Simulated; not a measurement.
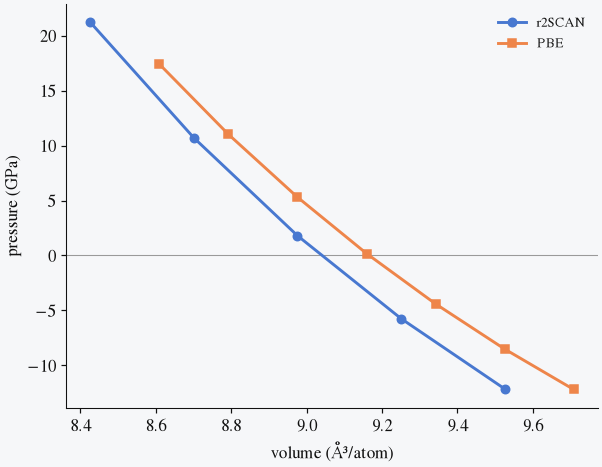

**Figure.** Pressure against volume, with one curve for each functional, for VO (space group Fm-3m).

Settings that differ: r2SCAN: wave cutoff 500 eV, k mesh 14×14×14, occupation width 0.1 eV; PBE: wave cutoff 420 eV, k mesh 45×45×45, occupation width 0.0612 eV.

The fitted equilibrium volumes, smallest first, are r2SCAN 9.037, PBE 9.166 Å³/atom. The fitted bulk moduli, smallest first, are PBE 241, r2SCAN 259 GPa. For r2SCAN, the pressure falls from 21.2 GPa at volume 8.4262 Å³/atom to −12.1 GPa at 9.5252 Å³/atom, and changes sign near 9.04 Å³/atom. For PBE, the pressure falls from 17.4 GPa at volume 8.6093 Å³/atom to −12.2 GPa at 9.7084 Å³/atom, and changes sign near 9.17 Å³/atom.

Method: equation of state of a cubic crystal from periodic Kohn-Sham density functional theory without spin, third-order Birch-Murnaghan fit to the free energies; pressure corrected for the finite basis (development build).

| setting | value |
| --- | --- |
| structure type | rock salt |
| atoms in cell | 2 |
| space group number | 225 |
| lattice centring | face-centred primitive |
| occupation method | Fermi–Dirac |
| datasets | soft-1 PAW |
| density tolerance | 1e−07 eV |
| bands | 14 |
| density cutoff ratio | 4 |
| search for lower states | default |

Caveats: no spin polarisation, a magnetic state may lie lower.
